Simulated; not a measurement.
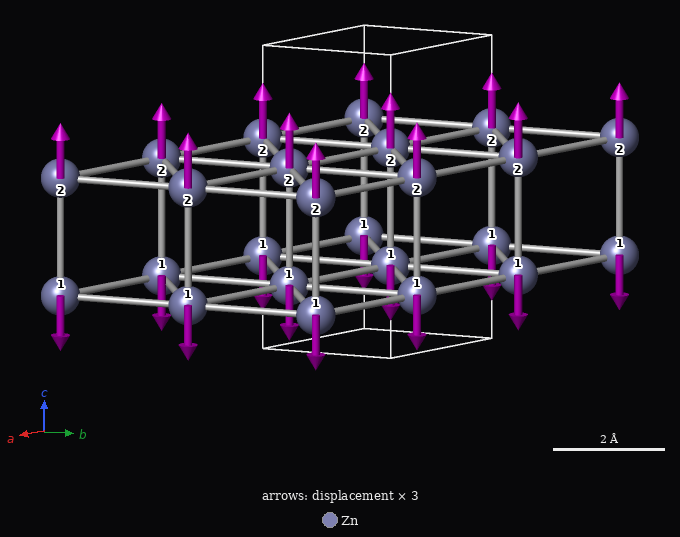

This is a relaxation of a crystal of Zn (a generated structure, set up in P6/mmm) (coarse preliminary run). The starting structure is drawn; purple arrows show the displacements (the part carried along by the change of the cell is left out), magnified 3 times.

A ball-and-stick model of the cell of the calculation, repeated 3 × 2 × 1 with one cell outlined, seen from a free direction.

Method: DFT PBE, scalar-relativistic, plane waves, PAW. (plane-wave cutoff 420 eV; k-point mesh 12 × 12 × 4; occupations gaussian; smearing width 0.1 eV; no spin polarisation; cell and atoms relaxed; force threshold 0.04 eV/Å; at most 70 steps)

**What happened in the run?**

After 7 accepted moves (9 points after the start) the energy has fallen by 554 meV per atom. Largest force component: 3.7 eV/Å at the start, 0.00071 eV/Å at the end. Pressure: 31.09 GPa at the start and 0.02 GPa at the end. The line search rejected the trial step at point 5 of the run, counted from 0. At 1 point the geometry stayed and the basis and grid were re-selected for the new cell (energy shift of 2.7 meV per atom at most each time). The largest moves relative to the cell, 0.34 Å, are those of Zn1 and Zn2. Zn1 goes along −c. Cell: a = b 2.431 → 2.571 Å (+5.8 %), c 5.615 → 6.103 Å (+8.7 %). Volume +21.6 %. Some distances before and after: Zn1–Zn2 2.180 → 3.052 Å, Zn1–Zn1 2.431 → 2.571 Å. The space group stays P6/mmm (No. 191).

The PBE cell relaxation behind this (2 atoms in its input) took 19 s of wall time on one thread of Arm Neoverse V1, with a peak memory of 0.31 GiB. Launch command: `dft run input.yaml --threads 1 --pin off --max-ram 2560MiB --backend cpu --events-out ev --progress --plain --runs-dir out`. The host was shared, and the program was a development build.
